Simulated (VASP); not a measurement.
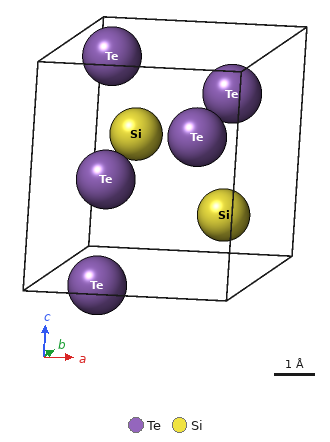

Fig. 1: The input geometry (spheres-only view of the cell of the calculation, seen slightly off an axis).

# Run report: SiTe$_{2}$, molecular dynamics (part 1 of 4)

System: SiTe$_{2}$ (disordered cell, 6 atoms in the cell).
Method: Kohn-Sham DFT of a periodic cell, PBE, VASP PAW PBE potentials, recommended, no spin polarisation (VASP 6.6.1).

## OSZICAR
```
N       E                     dE             d eps       ncg     rms          rms(c)
DAV:   1     0.136166398636E+03    0.13617E+03   -0.11446E+04   400   0.127E+03
DAV:   2    -0.628744372352E+01   -0.14245E+03   -0.13869E+03   540   0.172E+02
DAV:   3    -0.179746767251E+02   -0.11687E+02   -0.11291E+02   492   0.513E+01
DAV:   4    -0.184370983331E+02   -0.46242E+00   -0.45396E+00   588   0.108E+01
DAV:   5    -0.184475258382E+02   -0.10428E-01   -0.10419E-01   500   0.171E+00    0.765E+00
DAV:   6    -0.183641972877E+02    0.83329E-01   -0.38559E-01   548   0.219E+00    0.490E+00
DAV:   7    -0.183579235002E+02    0.62738E-02   -0.15346E-01   524   0.188E+00    0.171E+00
DAV:   8    -0.183543427883E+02    0.35807E-02   -0.38768E-02   460   0.108E+00    0.542E-01
DAV:   9    -0.183549523815E+02   -0.60959E-03   -0.75701E-03   544   0.384E-01    0.367E-01
DAV:  10    -0.183548612439E+02    0.91138E-04   -0.68424E-04   436   0.140E-01    0.129E-01
DAV:  11    -0.183547830583E+02    0.78186E-04   -0.32021E-04   460   0.875E-02    0.271E-02
DAV:  12    -0.183547878511E+02   -0.47928E-05   -0.35325E-05   364   0.322E-02
      1 T=   599. E= -.17967455E+02 F= -.18354788E+02 E0= -.18340834E+02  EK= 0.38733E+00 SP= 0.00E+00 SK= 0.00E+00
       N       E                     dE             d eps       ncg     rms          rms(c)
DAV:   1    -0.183530798718E+02    0.17032E-02   -0.36328E-02   400   0.912E-01    0.716E-02
DAV:   2    -0.183532559221E+02   -0.17605E-03   -0.21549E-03   520   0.229E-01    0.186E-02
DAV:   3    -0.183532587578E+02   -0.28357E-05   -0.54309E-05   492   0.426E-02    0.156E-02
DAV:   4    -0.183532588497E+02   -0.91887E-07   -0.32876E-06   272   0.106E-02
      2 T=   598. E= -.17967011E+02 F= -.18353259E+02 E0= -.18339419E+02  EK= 0.38626E+00 SP= -.11E-04 SK= 0.24E-07
       N       E                     dE             d eps       ncg     rms          rms(c)
DAV:   1    -0.183523525005E+02    0.90626E-03   -0.28561E-04   248   0.359E-01    0.790E-03
DAV:   2    -0.183523585807E+02   -0.60803E-05   -0.60226E-05   432   0.358E-02    0.911E-03
DAV:   3    -0.183523586918E+02   -0.11108E-06   -0.18707E-06   216   0.814E-03    0.705E-03
DAV:   4    -0.183523589126E+02   -0.22081E-06   -0.13492E-06   204   0.605E-03
      3 T=   596. E= -.17967015E+02 F= -.18352359E+02 E0= -.18338630E+02  EK= 0.38540E+00 SP= -.58E-04 SK= 0.28E-06
       N       E                     dE             d eps       ncg     rms          rms(c)
DAV:   1    -0.183520867632E+02    0.27193E-03   -0.30319E-04   248   0.364E-01    0.600E-03
DAV:   2    -0.183520905355E+02   -0.37723E-05   -0.39711E-05   428   0.275E-02    0.102E-02
DAV:   3    -0.183520905125E+02    0.22960E-07   -0.11464E-06   212   0.650E-03    0.950E-03
DAV:   4    -0.183520902220E+02    0.29047E-06   -0.51050E-07   204   0.388E-03
      4 T=   596. E= -.17967019E+02 F= -.18352090E+02 E0= -.18338475E+02  EK= 0.38523E+00 SP= -.16E-03 SK= 0.97E-06
       N       E                     dE             d eps       ncg     rms          rms(c)
DAV:   1    -0.183524490287E+02   -0.35852E-03   -0.29589E-04   248   0.359E-01    0.903E-03
DAV:   2    -0.183524536710E+02   -0.46423E-05   -0.53414E-05   468   0.256E-02    0.752E-03
DAV:   3    -0.183524531408E+02    0.53014E-06   -0.22654E-06   204   0.815E-03    0.577E-03
DAV:   4    -0.183524528567E+02    0.28418E-06   -0.52525E-06   204   0.939E-03
      5 T=   597. E= -.17967020E+02 F= -.18352453E+02 E0= -.18338950E+02  EK= 0.38576E+00 SP= -.33E-03 SK= 0.20E-05
       N       E                     dE             d eps       ncg     rms          rms(c)
DAV:   1    -0.183534454032E+02   -0.99226E-03   -0.30689E-04   260   0.360E-01    0.715E-03
DAV:   2    -0.183534484289E+02   -0.30257E-05   -0.36878E-05   448   0.247E-02    0.620E-03
DAV:   3    -0.183534480810E+02    0.34792E-06   -0.16808E-06   204   0.716E-03    0.452E-03
DAV:   4    -0.183534479099E+02    0.17114E-06   -0.28280E-06   200   0.684E-03
      6 T=   599. E= -.17967022E+02 F= -.18353448E+02 E0= -.18340061E+02  EK= 0.38697E+00 SP= -.54E-03 SK= 0.29E-05
       N       E                     dE             d eps       ncg     rms          rms(c)
DAV:   1    -0.183550759195E+02   -0.16278E-02   -0.31634E-04   280   0.364E-01    0.487E-03
DAV:   2    -0.183550778374E+02   -0.19180E-05   -0.23715E-05   408   0.237E-02    0.274E-03
DAV:   3    -0.183550778457E+02   -0.82769E-08   -0.12161E-06   200   0.597E-03    0.203E-03
DAV:   4    -0.183550778598E+02   -0.14132E-07   -0.42546E-07   200   0.315E-03
      7 T=   602. E= -.17967024E+02 F= -.18355078E+02 E0= -.18341805E+02  EK= 0.38883E+00 SP= -.78E-03 SK= 0.29E-05
       N       E                     dE             d eps       ncg     rms          rms(c)
DAV:   1    -0.183573423948E+02   -0.22645E-02   -0.31934E-04   252   0.363E-01    0.444E-03
DAV:   2    -0.183573434102E+02   -0.10155E-05   -0.12220E-05   304   0.167E-02    0.214E-03
DAV:   3    -0.183573434492E+02   -0.39004E-07   -0.91122E-07   204   0.546E-03    0.136E-03
DAV:   4    -0.183573434605E+02   -0.11280E-07   -0.27630E-07   200   0.250E-03
      8 T=   605. E= -.17967025E+02 F= -.18357343E+02 E0= -.18344187E+02  EK= 0.39130E+00 SP= -.98E-03 SK= 0.17E-05
       N       E                     dE             d eps       ncg     rms          rms(c)
DAV:   1    -0.183602484323E+02   -0.29050E-02   -0.32648E-04   200   0.364E-01    0.183E-03
DAV:   2    -0.183602487343E+02   -0.30200E-06   -0.28808E-06   280   0.804E-03    0.105E-03
DAV:   3    -0.183602487766E+02   -0.42329E-07   -0.35679E-07   200   0.296E-03    0.776E-04
DAV:   4    -0.183602488040E+02   -0.27391E-07   -0.14590E-07   200   0.167E-03
      9 T=   610. E= -.17967028E+02 F= -.18360249E+02 E0= -.18347209E+02  EK= 0.39432E+00 SP= -.11E-02 SK= 0.17E-06
       N       E                     dE             d eps       ncg     rms          rms(c)
DAV:   1    -0.183637956877E+02   -0.35469E-02   -0.33615E-04   200   0.366E-01    0.692E-04
DAV:   2    -0.183637958277E+02   -0.13995E-06   -0.13140E-06   260   0.517E-03    0.466E-04
DAV:   3    -0.183637958578E+02   -0.30112E-07   -0.26745E-07   200   0.214E-03    0.350E-04
DAV:   4    -0.183637958701E+02   -0.12264E-07   -0.12440E-07   200   0.133E-03
     10 T=   616. E= -.17967029E+02 F= -.18363796E+02 E0= -.18350873E+02  EK= 0.39782E+00 SP= -.11E-02 SK= 0.11E-05
       N       E                     dE             d eps       ncg     rms          rms(c)
DAV:   1    -0.183679879732E+02   -0.41921E-02   -0.34675E-04   200   0.368E-01    0.562E-04
DAV:   2    -0.183679880830E+02   -0.10983E-06   -0.10619E-06   256   0.389E-03    0.385E-04
DAV:   3    -0.183679881113E+02   -0.28292E-07   -0.28759E-07   208   0.169E-03    0.306E-04
DAV:   4    -0.183679881283E+02   -0.16985E-07   -0.17274E-07   200   0.113E-03
     11 T=   622. E= -.17967031E+02 F= -.18367988E+02 E0= -.18355182E+02  EK= 0.40171E+00 SP= -.76E-03 SK= 0.10E-04
       N       E                     dE             d eps       ncg     rms          rms(c)
DAV:   1    -0.183728275979E+02   -0.48395E-02   -0.35818E-04   200   0.369E-01    0.285E-04
DAV:   2    -0.183728277308E+02   -0.13281E-06   -0.12777E-06   256   0.330E-03    0.244E-04
DAV:   3    -0.183728277423E+02   -0.11508E-07   -0.11677E-07   200   0.132E-03    0.228E-04
DAV:   4    -0.183728277456E+02   -0.33112E-08   -0.54655E-08   200   0.823E-04
     12 T=   628. E= -.17967034E+02 F= -.18372828E+02 E0= -.18360139E+02  EK= 0.40588E+00 SP= -.13E-03 SK= 0.36E-04
       N       E                     dE             d eps       ncg     rms          rms(c)
DAV:   1    -0.183783164366E+02   -0.54887E-02   -0.37057E-04   204   0.372E-01    0.229E-04
DAV:   2    -0.183783166276E+02   -0.19100E-06   -0.18553E-06   288   0.302E-03    0.185E-04
DAV:   3    -0.183783166425E+02   -0.14822E-07   -0.15502E-07   200   0.135E-03    0.178E-04
DAV:   4    -0.183783166499E+02   -0.74479E-08   -0.79290E-08   200   0.891E-04
     13 T=   635. E= -.17967038E+02 F= -.18378317E+02 E0= -.18365745E+02  EK= 0.41023E+00 SP= 0.96E-03 SK= 0.93E-04
       N       E                     dE             d eps       ncg     rms          rms(c)
DAV:   1    -0.183844554876E+02   -0.61388E-02   -0.38322E-04   200   0.374E-01    0.357E-04
DAV:   2    -0.183844555459E+02   -0.58302E-07   -0.56666E-07   252   0.284E-03    0.201E-04
DAV:   3    -0.183844555654E+02   -0.19592E-07   -0.19389E-07   200   0.133E-03    0.182E-04
DAV:   4    -0.183844555770E+02   -0.11513E-07   -0.11201E-07   200   0.895E-04
     14 T=   642. E= -.17967041E+02 F= -.18384456E+02 E0= -.18372001E+02  EK= 0.41462E+00 SP= 0.26E-02 SK= 0.20E-03
       N       E                     dE             d eps       ncg     rms          rms(c)
DAV:   1    -0.183912458295E+02   -0.67903E-02   -0.39637E-04   200   0.376E-01    0.435E-04
DAV:   2    -0.183912459006E+02   -0.71116E-07   -0.67704E-07   264   0.290E-03    0.164E-04
DAV:   3    -0.183912459247E+02   -0.24017E-07   -0.23318E-07   200   0.126E-03    0.141E-04
DAV:   4    -0.183912459393E+02   -0.14616E-07   -0.14671E-07   200   0.820E-04
     15 T=   648. E= -.17967045E+02 F= -.18391246E+02 E0= -.18378907E+02  EK= 0.41893E+00 SP= 0.49E-02 SK= 0.37E-03
       N       E                     dE             d eps       ncg     rms          rms(c)
DAV:   1    -0.183986856625E+02   -0.74397E-02   -0.40951E-04   200   0.378E-01    0.314E-04
DAV:   2    -0.183986857427E+02   -0.80191E-07   -0.74669E-07   264   0.289E-03    0.108E-04
DAV:   3    -0.183986857646E+02   -0.21839E-07   -0.21633E-07   200   0.123E-03    0.117E-04
DAV:   4    -0.183986857765E+02   -0.11981E-07   -0.12203E-07   200   0.857E-04
     16 T=   655. E= -.17967048E+02 F= -.18398686E+02 E0= -.18386462E+02  EK= 0.42302E+00 SP= 0.80E-02 SK= 0.63E-03
       N       E                     dE             d eps       ncg     rms          rms(c)
DAV:   1    -0.184067715565E+02   -0.80858E-02   -0.42272E-04   200   0.380E-01    0.247E-04
DAV:   2    -0.184067716329E+02   -0.76472E-07   -0.72677E-07   256   0.282E-03    0.162E-04
DAV:   3    -0.184067716501E+02   -0.17144E-07   -0.17591E-07   200   0.119E-03    0.175E-04
DAV:   4    -0.184067716584E+02   -0.83555E-08   -0.94102E-08   200   0.806E-04
     17 T=   660. E= -.17967052E+02 F= -.18406772E+02 E0= -.18394660E+02  EK= 0.42678E+00 SP= 0.12E-01 SK= 0.10E-02
       N       E                     dE             d eps       ncg     rms          rms(c)
DAV:   1    -0.184154978523E+02   -0.87262E-02   -0.43545E-04   200   0.382E-01    0.210E-04
DAV:   2    -0.184154979268E+02   -0.74494E-07   -0.70932E-07   264   0.280E-03    0.171E-04
DAV:   3    -0.184154979503E+02   -0.23474E-07   -0.23518E-07   204   0.119E-03    0.190E-04
DAV:   4    -0.184154979645E+02   -0.14259E-07   -0.14234E-07   200   0.803E-04
     18 T=   665. E= -.17967056E+02 F= -.18415498E+02 E0= -.18403496E+02  EK= 0.43008E+00 SP= 0.17E-01 SK= 0.15E-02
       N       E                     dE             d eps       ncg     rms          rms(c)
DAV:   1    -0.184248574261E+02   -0.93595E-02   -0.44799E-04   208   0.383E-01    0.244E-04
DAV:   2    -0.184248575001E+02   -0.74001E-07   -0.67812E-07   276   0.273E-03    0.176E-04
DAV:   3    -0.184248575241E+02   -0.24004E-07   -0.24629E-07   204   0.118E-03    0.176E-04
DAV:   4    -0.184248575389E+02   -0.14752E-07   -0.15330E-07   200   0.822E-04
     19 T=   670. E= -.17967059E+02 F= -.18424858E+02 E0= -.18412961E+02  EK= 0.43281E+00 SP= 0.23E-01 SK= 0.22E-02
       N       E                     dE             d eps       ncg     rms          rms(c)
DAV:   1    -0.184348415327E+02   -0.99840E-02   -0.46016E-04   208   0.384E-01    0.696E-04
DAV:   2    -0.184348416058E+02   -0.73033E-07   -0.67178E-07   280   0.278E-03    0.258E-04
DAV:   3    -0.184348416274E+02   -0.21662E-07   -0.17699E-07   200   0.118E-03    0.960E-05
DAV:   4    -0.184348416385E+02   -0.11051E-07   -0.99100E-08   200   0.788E-04
     20 T=   673. E= -.17967062E+02 F= -.18434842E+02 E0= -.18423047E+02  EK= 0.43488E+00 SP= 0.30E-01 SK= 0.30E-02
       N       E                     dE             d eps       ncg     rms          rms(c)
DAV:   1    -0.184454387615E+02   -0.10597E-01   -0.47070E-04   200   0.385E-01    0.223E-04
DAV:   2    -0.184454388720E+02   -0.11054E-06   -0.10600E-06   304   0.283E-03    0.209E-04
DAV:   3    -0.184454388920E+02   -0.19968E-07   -0.20528E-07   200   0.117E-03    0.215E-04
DAV:   4    -0.184454389026E+02   -0.10574E-07   -0.11424E-07   200   0.763E-04
     21 T=   675. E= -.17967064E+02 F= -.18445439E+02 E0= -.18433741E+02  EK= 0.43623E+00 SP= 0.38E-01 SK= 0.41E-02
       N       E                     dE             d eps       ncg     rms          rms(c)
DAV:   1    -0.184566354833E+02   -0.11197E-01   -0.48050E-04   200   0.386E-01    0.433E-04
DAV:   2    -0.184566355738E+02   -0.90498E-07   -0.88111E-07   304   0.282E-03    0.349E-04
DAV:   3    -0.184566356037E+02   -0.29874E-07   -0.33927E-07   204   0.123E-03    0.271E-04
DAV:   4    -0.184566356204E+02   -0.16747E-07   -0.21986E-07   200   0.870E-04
     22 T=   676. E= -.17967065E+02 F= -.18456636E+02 E0= -.18445030E+02  EK= 0.43681E+00 SP= 0.48E-01 SK= 0.53E-02
       N       E                     dE             d eps       ncg     rms          rms(c)
DAV:   1    -0.184684157535E+02   -0.11780E-01   -0.48950E-04   208   0.386E-01    0.794E-04
DAV:   2    -0.184684159298E+02   -0.17634E-06   -0.17256E-06   312   0.297E-03    0.368E-04
DAV:   3    -0.184684159521E+02   -0.22362E-07   -0.18620E-07   200   0.122E-03    0.171E-04
DAV:   4    -0.184684159628E+02   -0.10648E-07   -0.79301E-08   200   0.732E-04
     23 T=   676. E= -.17967064E+02 F= -.18468416E+02 E0= -.18456897E+02  EK= 0.43661E+00 SP= 0.58E-01 SK= 0.66E-02
       N       E                     dE             d eps       ncg     rms          rms(c)
DAV:   1    -0.184807648688E+02   -0.12349E-01   -0.49648E-04   200   0.386E-01    0.331E-04
DAV:   2    -0.184807650852E+02   -0.21635E-06   -0.21231E-06   304   0.281E-03    0.203E-04
DAV:   3    -0.184807650982E+02   -0.13019E-07   -0.14367E-07   200   0.111E-03    0.185E-04
DAV:   4    -0.184807651040E+02   -0.57803E-08   -0.75389E-08   200   0.677E-04
     24 T=   674. E= -.17967063E+02 F= -.18480765E+02 E0= -.18469329E+02  EK= 0.43564E+00 SP= 0.70E-01 SK= 0.81E-02
       N       E                     dE             d eps       ncg     rms          rms(c)
DAV:   1    -0.184936652703E+02   -0.12900E-01   -0.50239E-04   200   0.385E-01    0.273E-04
DAV:   2    -0.184936653308E+02   -0.60501E-07   -0.53875E-07   272   0.265E-03    0.177E-04
DAV:   3    -0.184936653460E+02   -0.15209E-07   -0.15281E-07   200   0.110E-03    0.150E-04
DAV:   4    -0.184936653538E+02   -0.77546E-08   -0.85691E-08   200   0.710E-04
     25 T=   671. E= -.17967063E+02 F= -.18493665E+02 E0= -.18482308E+02  EK= 0.43393E+00 SP= 0.83E-01 SK= 0.97E-02
       N       E                     dE             d eps       ncg     rms          rms(c)
DAV:   1    -0.185070963379E+02   -0.13431E-01   -0.50683E-04   200   0.385E-01    0.327E-04
DAV:   2    -0.185070964062E+02   -0.68325E-07   -0.62081E-07   300   0.269E-03    0.107E-04
DAV:   3    -0.185070964255E+02   -0.19271E-07   -0.18216E-07   200   0.117E-03    0.995E-05
DAV:   4    -0.185070964356E+02   -0.10140E-07   -0.10341E-07   200   0.718E-04
     26 T=   668. E= -.17967061E+02 F= -.18507096E+02 E0= -.18495814E+02  EK= 0.43155E+00 SP= 0.97E-01 SK= 0.11E-01
       N       E                     dE             d eps       ncg     rms          rms(c)
DAV:   1    -0.185210412399E+02   -0.13945E-01   -0.51002E-04   200   0.384E-01    0.281E-04
DAV:   2    -0.185210413216E+02   -0.81679E-07   -0.74766E-07   308   0.270E-03    0.121E-04
DAV:   3    -0.185210413406E+02   -0.19061E-07   -0.19917E-07   200   0.109E-03    0.138E-04
DAV:   4    -0.185210413517E+02   -0.11091E-07   -0.11870E-07   200   0.707E-04
     27 T=   663. E= -.17967059E+02 F= -.18521041E+02 E0= -.18509833E+02  EK= 0.42858E+00 SP= 0.11E+00 SK= 0.13E-01
       N       E                     dE             d eps       ncg     rms          rms(c)
DAV:   1    -0.185354803268E+02   -0.14439E-01   -0.51196E-04   208   0.382E-01    0.241E-04
DAV:   2    -0.185354803942E+02   -0.67408E-07   -0.60916E-07   296   0.264E-03    0.117E-04
DAV:   3    -0.185354804104E+02   -0.16241E-07   -0.15892E-07   200   0.104E-03    0.129E-04
DAV:   4    -0.185354804189E+02   -0.84533E-08   -0.90327E-08   200   0.685E-04
     28 T=   658. E= -.17967058E+02 F= -.18535480E+02 E0= -.18524345E+02  EK= 0.42513E+00 SP= 0.13E+00 SK= 0.15E-01
       N       E                     dE             d eps       ncg     rms          rms(c)
DAV:   1    -0.185503952036E+02   -0.14915E-01   -0.51248E-04   200   0.381E-01    0.256E-04
DAV:   2    -0.185503952724E+02   -0.68810E-07   -0.59511E-07   272   0.257E-03    0.117E-04
DAV:   3    -0.185503952883E+02   -0.15920E-07   -0.15955E-07   200   0.105E-03    0.122E-04
DAV:   4    -0.185503952975E+02   -0.92059E-08   -0.95448E-08   200   0.696E-04
     29 T=   652. E= -.17967058E+02 F= -.18550395E+02 E0= -.18539333E+02  EK= 0.42130E+00 SP= 0.15E+00 SK= 0.16E-01
       N       E                     dE             d eps       ncg     rms          rms(c)
DAV:   1    -0.185657689003E+02   -0.15374E-01   -0.51239E-04   200   0.379E-01    0.431E-04
DAV:   2    -0.185657690020E+02   -0.10164E-06   -0.92595E-07   300   0.256E-03    0.160E-04
DAV:   3    -0.185657690219E+02   -0.19923E-07   -0.18037E-07   200   0.106E-03    0.751E-05
DAV:   4    -0.185657690327E+02   -0.10792E-07   -0.10316E-07   200   0.699E-04
     30 T=   646. E= -.17967058E+02 F= -.18565769E+02 E0= -.18554781E+02  EK= 0.41721E+00 SP= 0.16E+00 SK= 0.18E-01
       N       E                     dE             d eps       ncg     rms          rms(c)
```

Time and hardware: the PBE dynamics run behind this (6 atoms in its input) took 4.8 min of wall time on one MPI rank of Intel Xeon 6975P-C (Granite Rapids). The command was `mpirun -np 1 vasp_std > vasp.out`. The host was shared with other jobs.
